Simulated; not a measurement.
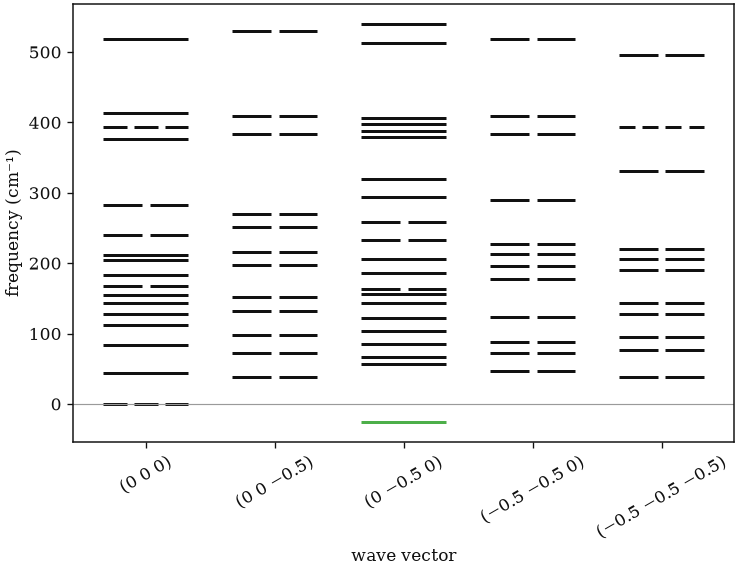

Figure. Phonon frequencies at several wave vectors (in fractions of the reciprocal vectors of the given cell) for YF₃, space group Fdd2 (No. 43) (cell built by us, not taken from a database). Imaginary frequencies are drawn as negative.

Imaginary modes appear at (0 −0.5 0), the softest at 25.4i cm⁻¹, so the structure is dynamically unstable. The highest mode among the wave vectors computed lies at 539.8 cm⁻¹, at (0 −0.5 0) (at the zone centre itself the field of polar modes is left out).

Method: harmonic phonon frequencies at the irreducible points of a q mesh with atoms at rest in the given cell, q in fractions of the reciprocal cell vectors, no long-range term at q = 0, imaginary frequencies are negative, the first points where there are many; plane waves with PAW datasets. Level: PBE, no spin polarisation.

wave cutoff 420 eV; k mesh 6×6×6; occupations fixed; pressure 0 GPa; phonon method linear response; q mesh 2×2×2.

The given structure:
```yaml
crystal:
  lattice:
    - [2.11371, -5.59672, -0.00792]
    - [2.11371, 5.59672, -0.00792]
    - [-2.09095, 0.00000, 6.08504]
  atoms:
    - { symbol: Y, position: [0.99609, 0.00391, 0.00000] }
    - { symbol: Y, position: [0.74609, 0.25391, 0.50000] }
    - { symbol: F, position: [0.54986, 0.45014, 0.00000] }
    - { symbol: F, position: [0.95479, 0.25403, 0.80308] }
    - { symbol: F, position: [0.29905, 0.09829, 0.30308] }
    - { symbol: F, position: [0.90171, 0.70095, 0.69692] }
    - { symbol: F, position: [0.74597, 0.04521, 0.19692] }
    - { symbol: F, position: [0.29986, 0.70014, 0.50000] }
```

Caveats: structure snapped to symmetry; vibrations at or below zero.

Cost: the PBE phonon run behind this took 22 min (wall time) on 4 threads of Arm Neoverse V2, with a peak memory of 2.7 GiB. Launch command: `dft run input.yaml --threads 4 --pin off --max-ram 8192MiB --backend cpu --events-out ev --progress --plain --runs-dir out`. The host was shared, so the time is rough. The program was a development build.
